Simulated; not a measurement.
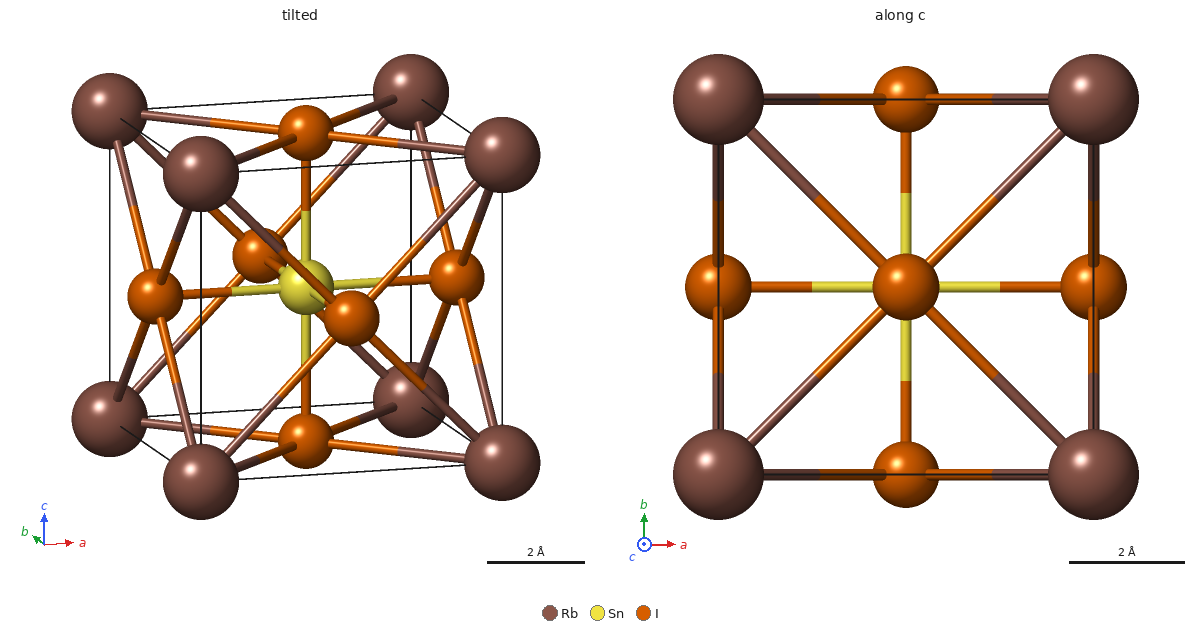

Ball-and-stick representation of a periodic structure, projected slightly off an axis and along the c axis. Thin lines show the conventional unit cell, with boundary atoms drawn in all their periodic places.

RbSnI3, cubic perovskite, space group Pm-3m (No. 221), a = 6.535 Å, b = 6.535 Å, c = 6.535 Å, α = 90.00°, β = 90.00°, γ = 90.00°. The model was built from a structure type filled with these elements by a generator (whether the compound takes this form wasn't checked). The cell was then strained or its atoms displaced on purpose. The program was used for an electronic-structure calculation on it.

This one geometry was computed with an electronic-structure code (DFT, plane waves, PAW) at three levels of theory: HSE06, PBE and r2SCAN. It was relaxed with r2SCAN and then strained.

How does the band gap change with the level of theory?

Answer. PBE: a gap of 0.90 eV, direct; r2SCAN: a gap of 1.06 eV, direct; HSE06: a gap of 1.38 eV, direct.

Collect the results in a table.

Answer.
| level | cutoff (eV) | k-mesh of the run's cell | gap (eV) | pressure (GPa) |
| --- | --- | --- | --- | --- |
| HSE06 | 420 | 2×2×2 | 1.38 | -0.9 |
| PBE | 420 | 4×4×4 | 0.90 | -1.4 |
| r2SCAN | 500 | 4×4×4 | 1.06 | -1.8 |

Gaps are taken on the k-mesh, the band path or extra points of each run.

Wall time of the runs with 5 atoms in the input: PBE single point, 14 s; r2SCAN single point, 30 s; HSE06 single point, 3.2 min. They ran on 2 threads (processor not recorded). Launch command: `dft run input.yaml --threads 2 --pin off --max-ram 2211MiB --backend cpu --events-out ev --progress --plain --runs-dir out`. Each time covers all that its run computed. The program was a development build.
